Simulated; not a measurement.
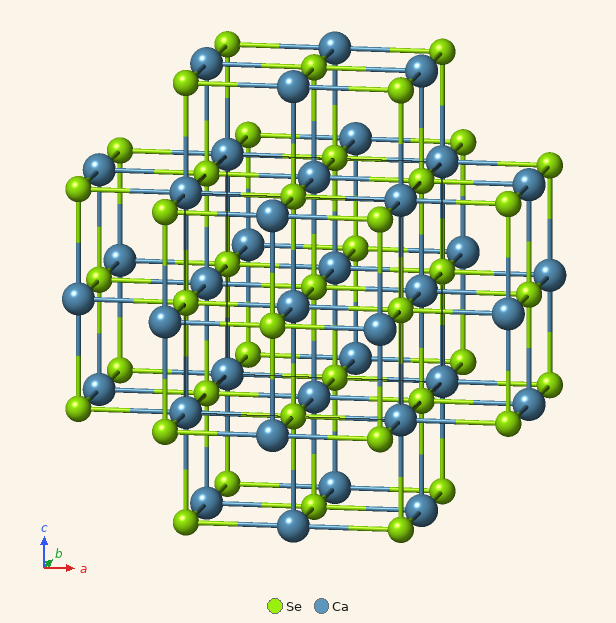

The crystal in a ball-and-stick representation, seen slightly off an axis. The drawn cell (a repeat of the simulation cell) is outlined; an atom on or near a face, edge or corner is repeated at each equivalent position. Atoms outside the box are added where they are bonded to one inside.

CaSe, a = 5.846 Å, b = 5.846 Å, c = 5.965 Å, α = 90.00°, β = 90.00°, γ = 90.00°. Strictly the space group is I4/mmm (No. 139, within 0.01 Å). It is a distorted form of a face-centred cubic structure, space group Fm-3m (No. 225) within 0.25 Å: rock salt (NaCl type). Starting structure: a structure type filled with these elements by a generator (whether the compound takes this form wasn't checked). The cell was then strained or its atoms displaced on purpose. An electronic-structure calculation with the program was run on it.

This one geometry was computed with an electronic-structure code (DFT, plane waves, PAW) at three levels of theory: r2SCAN, HSE06 and PBE. It was relaxed with r2SCAN and then strained.

Q: How does the band gap change with the level of theory?

A: PBE: a gap of 1.99 eV, indirect; r2SCAN: a gap of 2.45 eV, indirect; HSE06: a gap of 2.93 eV, indirect.

Q: Collect the results in a table.

A:
| level | cutoff (eV) | k-mesh of the run's cell | gap (eV) | pressure (GPa) |
| --- | --- | --- | --- | --- |
| r2SCAN | 500 | 8×8×8 | 2.45 | 1.4 |
| HSE06 | 420 | 6×6×6 | 2.93 | 1.6 |
| PBE | 420 | 8×8×8 | 1.99 | 1.9 |

Gaps are taken on the k-mesh, the band path or extra points of each run.

Wall times with 2 atoms in the input: PBE single point, 1.9 s; r2SCAN single point, 4.8 s; HSE06 single point, 69 s. They ran on 2 threads of Arm Neoverse V1. Launch command: `dft run input.yaml --threads 2 --pin off --max-ram 2211MiB --backend cpu --events-out ev --progress --plain --runs-dir out`. Each time covers all that its run computed. The hosts were shared, and the program was a development build.
